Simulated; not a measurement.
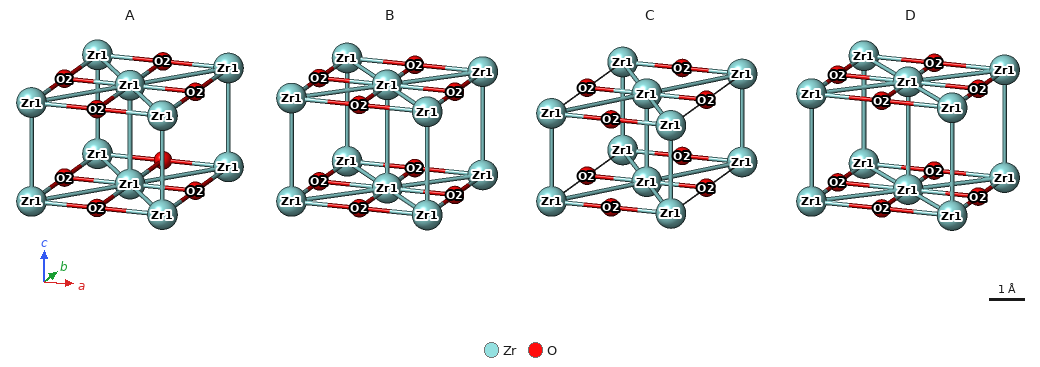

4 geometries from one relaxation of solid ZrO (a generated structure, set up in Cmmm), in shuffled order. Style: ball-and-stick. Shown: the conventional cell (2 times the calculation's cell), slightly off an axis. Lengths and directions refer to the drawn axes.

The run lets cell and atoms move.

Method: Kohn-Sham DFT of a periodic cell, HSEsol, built-in PAW. (plane-wave cutoff 420 eV; k-point mesh 5 × 5 × 5; occupations fermi-dirac; smearing width 0.05 eV; no spin polarisation; cell and atoms relaxed; force threshold 0.01 eV/Å; at most 40 steps)

Question: Put them in the order of the run, from the start to the converged end.

Answer: C, A, B, D. They are steps 0, 3, 6, 18, at +3.249 eV per cell of the calculation, +1.347 eV per cell of the calculation, +0.288 eV per cell of the calculation relative to the last. After 15 accepted moves (18 points after the start) the energy has fallen by 3.249 eV per cell of the calculation. All forces vanish by symmetry, so only the cell relaxes. Pressure: 55.47 GPa at the start and 0.01 GPa at the end. At 3 points the geometry stayed and the basis and grid were re-selected for the new cell (energy shift of 0.132 eV per cell of the calculation at most each time). The atoms keep their places relative to the cell (all moves are under 0.005 Å). Cell: a 3.653 → 4.302 Å (+17.8 %), b 5.838 → 4.303 Å (−26.3 %), c 2.620 → 3.209 Å (+22.5 %). Volume +6.3 %. Some distances before and after: Zr1–O2 2.919 → 2.152 Å, Zr1–Zr1 2.620 → 3.209 Å, Zr1–Zr1 (another image) 3.443 → 3.042 Å, Zr1–O2 (another image) 1.827 → 2.151 Å. New near contacts form, among them: Zr1–O2 (2.92 → 2.15 Å). The space group (tolerance 0.01 Å) goes from Cmmm (No. 65) to P4/mmm (No. 123). Cost: 3.8 min on 1 × NVIDIA H100 80GB HBM3 with 2 threads of AMD EPYC 7R13 Processor (Zen 3), on a shared host, peak memory 1.9 GiB.

Limits of the set-up: the k-point mesh may be coarse for a cell with partly filled bands.
